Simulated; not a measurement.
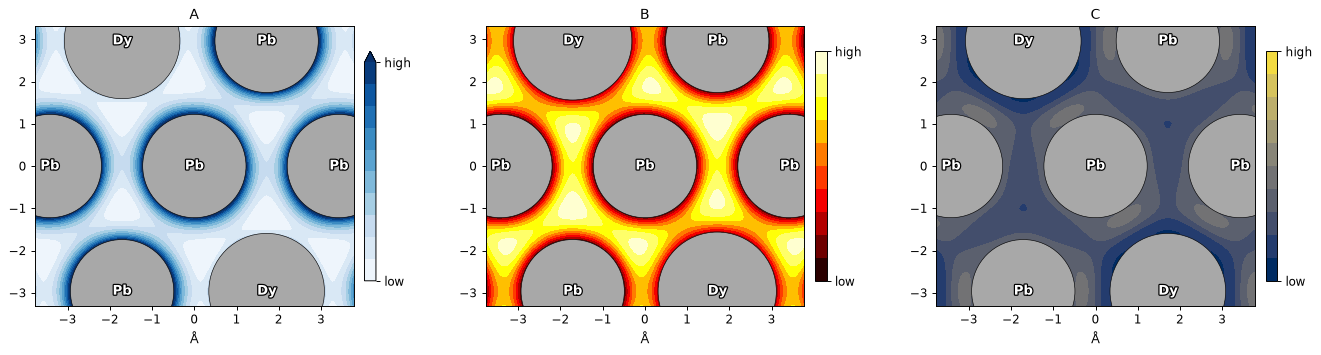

DyPb$_{3}$: 3 fields on the (111) plane of the conventional cell, with unlabelled colour scales. Grey discs cover the atomic cores.

Space group Pm-3m; a generated structure, not necessarily the stable one; changed on purpose from its base cell (volume × 0.97); computed without spin polarisation; no Hubbard U on the f states and no spin–orbit coupling.

Theory: DFT PBE, scalar-relativistic, plane waves, PAW; 4f electrons in the core of a trivalent norm-conserving potential.

Q: Match the panels to the quantities (electron localisation function, electrostatic potential energy of an electron and valence pseudo-density).

A: Panel A: valence pseudo-density. Panel B: electrostatic potential energy of an electron (low next to the atoms, rising into the space between them). Panel C: electron localisation function. From the grid: Dy–Pb (3.42 Å): ρ at the midpoint is about 0.13 e/Å³; the ELF is about 0.30 at the midpoint and 0.10 at its lowest between the atoms (no shared electron pair shows on this line). Pb–Pb (3.42 Å): ρ is about 0.14 e/Å³ halfway; the ELF is about 0.25 at the midpoint: no shared electron pair shows on this line.

Cost: a run of the PBE single point behind this (4 atoms in its input) took 23 s (wall time) on one thread of Arm Neoverse V2, with a peak memory of 0.44 GiB. Launch command: `dft run input.yaml --threads 1 --pin off --max-ram 2816MiB --backend cpu --events-out ev --progress --plain --runs-dir out`. The host was shared with other jobs. The program was a development build.
